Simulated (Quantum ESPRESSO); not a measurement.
# Nb: work function by face, part 2 of 6

Aim: the work function of the low-index faces of Nb, their order, and how far the functional matters.

Quantum ESPRESSO 7.5; plane-wave DFT, PBE, PseudoDojo norm-conserving pseudopotentials.

So far. Step 2 (Relaxing the ions of (110), PBE): The relaxation lowers the energy by 5 meV an atom. On the free atoms the largest force ends at 0.008 eV/Å.

### Step 3. SCF with pw.x of (110), PBE

Both faces of the slab are alike, so a plain periodic cell serves and symmetry is kept.

Level of this step: plane-wave DFT, PBE, PseudoDojo norm-conserving pseudopotentials (Quantum ESPRESSO 7.5).

Input file 110.pbe.in:

```
&control
  prefix = '110.pbe'
  outdir = './out'
  pseudo_dir = './pseudo'
  calculation = 'scf'
  tprnfor = .true.
/
&system
  ibrav = 0
  nat = 7
  ntyp = 1
  ecutwfc = 74
  ecutrho = 296
  occupations = 'smearing'
  smearing = 'mv'
  degauss = 0.02
/
&electrons
  conv_thr = 1e-07
  mixing_beta = 0.4
  electron_maxstep = 120
  mixing_mode = 'local-TF'
/
ATOMIC_SPECIES
  Nb  92.9064  Nb.dojo-sr-pbe-0.4.1-standard.upf
CELL_PARAMETERS angstrom
  2.33345237791561 -1.65000000000000 0.00000000000000
  2.33345237791561 1.65000000000000 0.00000000000000
  0.00000000000000 0.00000000000000 30.00071426749364
ATOMIC_POSITIONS crystal
  Nb  0.000000000000 0.000000000000 0.268821304200
  Nb  0.500000000000 0.500000000000 0.343689580500
  Nb  0.000000000000 0.000000000000 0.422220105900
  Nb  0.500000000000 0.500000000000 0.500000000000
  Nb  0.000000000000 0.000000000000 0.577779894100
  Nb  0.500000000000 0.500000000000 0.656310419500
  Nb  0.000000000000 0.000000000000 0.731178695800
K_POINTS automatic
  12 12 1 0 0 0
```

Command:

```
OMP_NUM_THREADS=1 mpirun -n 4 pw.x -nk 4 -in 110.pbe.in > 110.pbe.out
```

Output:

```text
[banner, memory and clock lines left out]
Program PWSCF v.7.5 starts
[citation notice left out]

[...]
Message from routine setup:
[...]
bravais-lattice index     =            0
     lattice parameter (alat)  =       5.4006  a.u.
     unit-cell volume          =    1558.9819 (a.u.)^3
     number of atoms/cell      =            7
     number of atomic types    =            1
     number of electrons       =        91.00
     number of Kohn-Sham states=           55
     kinetic-energy cutoff     =      74.0000  Ry
     charge density cutoff     =     296.0000  Ry
     scf convergence threshold =      1.0E-07
     mixing beta               =       0.4000
     number of iterations used =            8  local-TF  mixing
     Exchange-correlation= PBE
                           (   1   4   3   4   0   0   0)

[...]
PseudoPot. # 1 for Nb read from file:
     ./pseudo/Nb.dojo-sr-pbe-0.4.1-standard.upf
     Pseudo is Norm-conserving + core correction, Zval = 13.0
     Generated using ONCVPSP code by D. R. Hamann
     Using radial grid of 1680 points,  6 beta functions with:
                l(1) =   0
                l(2) =   0
                l(3) =   1
                l(4) =   1
                l(5) =   2
                l(6) =   2

     atomic species   valence    mass     pseudopotential
     Nb               13.00    92.90640     Nb( 1.00)

      8 Sym. Ops., with inversion, found

[...]
number of k points=    43  Marzari-Vanderbilt smearing, width (Ry)=  0.0200
[...]
Dense  grid:   133991 G-vectors     FFT dimensions: (  30,  30, 320)

     Initial potential from superposition of free atoms

     starting charge      90.9837, renormalised to      91.0000

     negative rho (up, down):  1.820E-05 0.000E+00
     Starting wfcs are   70 randomized atomic wfcs

     per-process dynamical memory:   261.9 Mb

     Self-consistent Calculation

     iteration #  1     ecut=    74.00 Ry     beta= 0.40
     Davidson diagonalization with overlap
     ethr =  1.00E-02,  avg # of iterations =  2.9

     negative rho (up, down):  1.394E-08 0.000E+00

     total energy              =    -871.91169657 Ry
     estimated scf accuracy    <       9.43614665 Ry

     iteration #  2     ecut=    74.00 Ry     beta= 0.40
[...]
total energy              =    -871.83937259 Ry
     estimated scf accuracy    <       1.57660911 Ry

     iteration #  3     ecut=    74.00 Ry     beta= 0.40
[...]
total energy              =    -871.82803692 Ry
     estimated scf accuracy    <       0.18408119 Ry

     iteration #  4     ecut=    74.00 Ry     beta= 0.40
[...]
total energy              =    -871.84350500 Ry
     estimated scf accuracy    <       0.15718678 Ry

     iteration #  5     ecut=    74.00 Ry     beta= 0.40
[...]
total energy              =    -871.84814609 Ry
     estimated scf accuracy    <       0.23986352 Ry

     iteration #  6     ecut=    74.00 Ry     beta= 0.40
[...]
total energy              =    -871.85236207 Ry
     estimated scf accuracy    <       0.01196621 Ry

[...]
iteration # 15     ecut=    74.00 Ry     beta= 0.40
[...]
negative rho (up, down):  2.057E-05 0.000E+00

[...]
total energy              =    -871.85152834 Ry
     estimated scf accuracy    <       0.00000109 Ry

     iteration # 16     ecut=    74.00 Ry     beta= 0.40
[...]
total energy              =    -871.85152909 Ry
     estimated scf accuracy    <       0.00000068 Ry

     iteration # 17     ecut=    74.00 Ry     beta= 0.40
[...]
negative rho (up, down):  1.388E-05 0.000E+00

[...]
total energy              =    -871.85152914 Ry
     estimated scf accuracy    <       0.00000029 Ry

     iteration # 18     ecut=    74.00 Ry     beta= 0.40
[...]
End of self-consistent calculation

          k = 0.0000 0.0000 0.0000 ( 16815 PWs)   bands (ev):

   -46.6955 -46.6955 -46.4306 -46.4009 -46.3347 -46.2875 -46.2127 -23.1909
   -23.1555 -22.9034 -22.6119 -22.3555 -22.3549 -22.2941 -22.1365 -22.0834
   -22.0834 -22.0572 -22.0530 -21.9455 -21.8693 -21.8412 -21.8212 -21.8212
   -21.7790 -21.7702 -21.7695 -21.7363   2.1388   2.5632   3.2055   3.8493
     4.1325   4.2336   4.2648   6.2345   6.3203   6.6127   7.0452   7.4617
     7.5050   7.5082   7.8734   7.9946   8.0299   8.1583   8.2035   8.3707
     8.5518   8.7149   9.3092   9.4442   9.9048  10.4738  10.5412

          k = 0.0510 0.0722 0.0000 ( 16811 PWs)   bands (ev):

   -46.6860 -46.6860 -46.4195 -46.3917 -46.3271 -46.2815 -46.2078 -23.1678
   -23.1381 -22.8961 -22.6322 -22.4223 -22.3858 -22.2908 -22.1689 -22.1207
   -22.1195 -22.0779 -22.0682 -21.9543 -21.9270 -21.8558 -21.8521 -21.8263
   -21.8249 -21.8011 -21.7952 -21.7608   2.3493   2.7647   3.3996   4.0475
     4.3380   4.4394   4.4699   6.2870   6.3646   6.6425   7.0605   7.3507
     7.3906   7.5229   7.7825   7.8222   7.9720   8.0608   8.2448   8.3218
     8.4425   8.9072   8.9362   9.4008   9.6569  10.3171  10.4111

[...]
the Fermi energy is     7.9001 ev

!    total energy              =    -871.85152907 Ry
     estimated scf accuracy    <       0.00000009 Ry
     smearing contrib. (-TS)   =       0.00371227 Ry
     internal energy E=F+TS    =    -871.85524135 Ry

     The total energy is F=E-TS. E is the sum of the following terms:
     one-electron contribution =   -7716.83453354 Ry
     hartree contribution      =    3876.89180289 Ry
     xc contribution           =    -182.77889229 Ry
     ewald contribution        =    3150.86638160 Ry

     convergence has been achieved in  18 iterations

     Forces acting on atoms (cartesian axes, Ry/au):

     atom    1 type  1   force =     0.00000000    0.00000000   -0.00071466
     atom    2 type  1   force =     0.00000000    0.00000000   -0.00033159
     atom    3 type  1   force =     0.00000000    0.00000000   -0.00043590
     atom    4 type  1   force =     0.00000000    0.00000000    0.00000000
     atom    5 type  1   force =     0.00000000    0.00000000    0.00043590
     atom    6 type  1   force =     0.00000000    0.00000000    0.00033159
     atom    7 type  1   force =     0.00000000    0.00000000    0.00071466

     Total force =     0.001273     Total SCF correction =     0.002488
     SCF correction compared to forces is large: reduce conv_thr to get better values

[...]
```

The job ended after 4.1 min (4 MPI ranks of Arm Neoverse V2, shared host; peak memory 1.4 GiB).

Read from the output:

| Quantity | Value |
| --- | --- |
| free energy | -11862.1444 eV |
| Fermi energy | 7.900 eV |

### Step 4. Electrostatic potential of (110)

plot_num = 11 writes the bare and Hartree potential. It leaves out exchange and correlation, which fade slowly, so it flattens close to the surface.

Input file 110.pbe.pot.in:

```
&inputpp
  prefix = '110.pbe'
  outdir = './out'
  filplot = '110.pbe.pot.dat'
  plot_num = 11
/
```

Command:

```
OMP_NUM_THREADS=1 mpirun -n 4 pp.x -in 110.pbe.pot.in > 110.pbe.pot.out
```

Output:

```text
[banner, memory and clock lines left out]
Program POST-PROC v.7.5 starts

          URL

     ./out/110.pbe.save/

     IMPORTANT: XC functional enforced from input :
     Exchange-correlation= PBE
                           (   1   4   3   4   0   0   0)
     Any further DFT definition will be discarded
     Please, verify this is what you really want

     Calling punch_plot, plot_num =  11
     Writing data to file  110.pbe.pot.dat
     Message from routine chdens:
     namelist plot not found or invalid, exiting
```

The job ended after 0.73 s (4 MPI ranks; peak memory 0.09 GiB).

Read from the output:

* work function of the upper face: 4.533 eV
* slope of the potential above: 0.001024 eV/Å
* upper vacuum line continued to the top atoms, over the Fermi level: 4.527 eV
* work function of the lower face: 4.533 eV
* slope of the potential below: -6.53e-4 eV/Å
* lower vacuum line continued to the bottom atoms, over the Fermi level: 4.529 eV

The potential energy, planar mean oscillates, so the rows of the table below give means over windows of 2.34 Å about each position, cut where the curve ends. Its maxima inside the range that stand out by 2 % of the span (Å: eV): 9.2: -1.83, 11.5: -1.03, 13.9: -1.21, 16.1: -1.21, 18.5: -1.03, 20.8: -1.83. Its minima: 8.1: -35.7, 10.3: -35.5, 12.7: -35.4, 15.0: -35.4, 17.3: -35.4, 19.7: -35.5, 21.9: -35.7.

Electrostatic potential energy of an electron; zero at the Fermi level. The potential energy, planar mean by z; means over each step:

```csv
z (Å),"potential energy, planar mean (eV)"
1.17,4.53
3.51,4.53
5.85,3.45
8.19,-14.8
10.53,-14.5
12.87,-14.5
15.21,-14.5
17.55,-14.4
19.89,-14.7
22.23,-14.2
24.57,4.10
26.91,4.53
29.25,4.53
```

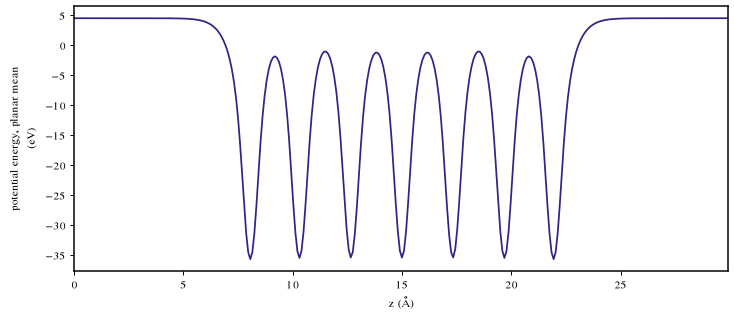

Potential energy, planar mean, plotted against z.

### Step 5. Ground state of (110), PBEsol

The same atoms under a second functional.

Level of this step: plane-wave DFT, PBEsol, PseudoDojo norm-conserving pseudopotentials (Quantum ESPRESSO 7.5).

110.pbesol.in, as its differences from the input of step 3:

```diff
@@ -1,3 +1,3 @@
 &control
-  prefix = '110.pbe'
+  prefix = '110.pbesol'
   outdir = './out'
@@ -24,3 +24,3 @@
 ATOMIC_SPECIES
-  Nb  92.9064  Nb.dojo-sr-pbe-0.4.1-standard.upf
+  Nb  92.9064  Nb.dojo-sr-pbesol-0.4.1-standard.upf
 CELL_PARAMETERS angstrom
```

Command:

```
OMP_NUM_THREADS=1 mpirun -n 4 pw.x -nk 4 -in 110.pbesol.in > 110.pbesol.out
```

Output:

```text
[banner, memory and clock lines left out]
Program PWSCF v.7.5 starts
[...]
Message from routine setup:
[...]
number of electrons       =        91.00
     number of Kohn-Sham states=           55
     kinetic-energy cutoff     =      74.0000  Ry
     charge density cutoff     =     296.0000  Ry
[...]
number of k points=    43  Marzari-Vanderbilt smearing, width (Ry)=  0.0200
[...]
Dense  grid:   133991 G-vectors     FFT dimensions: (  30,  30, 320)
[...]
negative rho (up, down):  1.806E-05 0.000E+00
     Starting wfcs are   70 randomized atomic wfcs
[...]
negative rho (up, down):  1.595E-08 0.000E+00
[...]
estimated scf accuracy    <       9.31920746 Ry
[...]
estimated scf accuracy    <       1.59341340 Ry
[...]
estimated scf accuracy    <       0.17892874 Ry
[...]
estimated scf accuracy    <       0.15693968 Ry
[...]
estimated scf accuracy    <       0.18163640 Ry
[...]
estimated scf accuracy    <       0.01692854 Ry
[...]
estimated scf accuracy    <       0.04254675 Ry
[...]
negative rho (up, down):  3.554E-04 0.000E+00
[...]
estimated scf accuracy    <       0.03292617 Ry
[...]
estimated scf accuracy    <       0.04117587 Ry
[...]
negative rho (up, down):  3.491E-03 0.000E+00
[...]
estimated scf accuracy    <       0.00154095 Ry
[...]
negative rho (up, down):  1.708E-03 0.000E+00
[...]
estimated scf accuracy    <       0.00194177 Ry
[...]
negative rho (up, down):  1.306E-03 0.000E+00
[...]
estimated scf accuracy    <       0.00015517 Ry
[...]
negative rho (up, down):  3.644E-04 0.000E+00
[...]
estimated scf accuracy    <       0.00004495 Ry
[...]
negative rho (up, down):  1.486E-05 0.000E+00
[...]
estimated scf accuracy    <       0.00000611 Ry
[...]
negative rho (up, down):  6.196E-06 0.000E+00
[...]
estimated scf accuracy    <       0.00000073 Ry
[...]
negative rho (up, down):  1.524E-06 0.000E+00
[...]
estimated scf accuracy    <       0.00000011 Ry
[...]
the Fermi energy is     7.7791 ev
!    total energy              =    -871.35418978 Ry
     estimated scf accuracy    <       0.00000002 Ry
     smearing contrib. (-TS)   =       0.00369085 Ry
     internal energy E=F+TS    =    -871.35788063 Ry
[...]
one-electron contribution =   -7717.37315534 Ry
     hartree contribution      =    3876.78650500 Ry
     xc contribution           =    -181.63761191 Ry
     ewald contribution        =    3150.86638160 Ry
     convergence has been achieved in  17 iterations
[...]
Total force =     0.016438     Total SCF correction =     0.000892
[...]
```

Elapsed: 4 min, on 4 MPI ranks; peak memory 1.4 GiB.

Read from the output:

* free energy: -11855.3777 eV
* Fermi energy: 7.779 eV

### Step 6. Electrostatic potential of (110)

Input file 110.pbesol.pot.in:

```
&inputpp
  prefix = '110.pbesol'
  outdir = './out'
  filplot = '110.pbesol.pot.dat'
  plot_num = 11
/
```

Command:

```
OMP_NUM_THREADS=1 mpirun -n 4 pp.x -in 110.pbesol.pot.in > 110.pbesol.pot.out
```

The job ended after 0.73 s (4 MPI ranks; peak memory 0.11 GiB; 2.6 s of CPU time).

Numbers from this step:

```
work function of the upper face                                       : 4.627 eV
slope of the potential above                                          : 8.97e-4 eV/Å
upper vacuum line continued to the top atoms, over the Fermi level    : 4.622 eV
work function of the lower face                                       : 4.627 eV
slope of the potential below                                          : -5.70e-4 eV/Å
lower vacuum line continued to the bottom atoms, over the Fermi level : 4.624 eV
```

On (110) the work function under PBEsol lies +0.09 eV from PBE's.

(Continued in part 3 of 6.)

[Logs are printed without paths, hosts, clocks, repeated set-up lines and the standing remarks that a program may print on its own settings, such as how far it seeks lower states.]

[Hosts, paths, dates, database ids (printed as entryN), source tags and the programs' standing remarks are cut or masked in the printed files.]

[Maps of the electrostatic potential energy from the unnamed code leave out the sawtooth potential of an applied field or a dipole correction, so their vacuum need not be flat; planar profiles and work functions include it.]
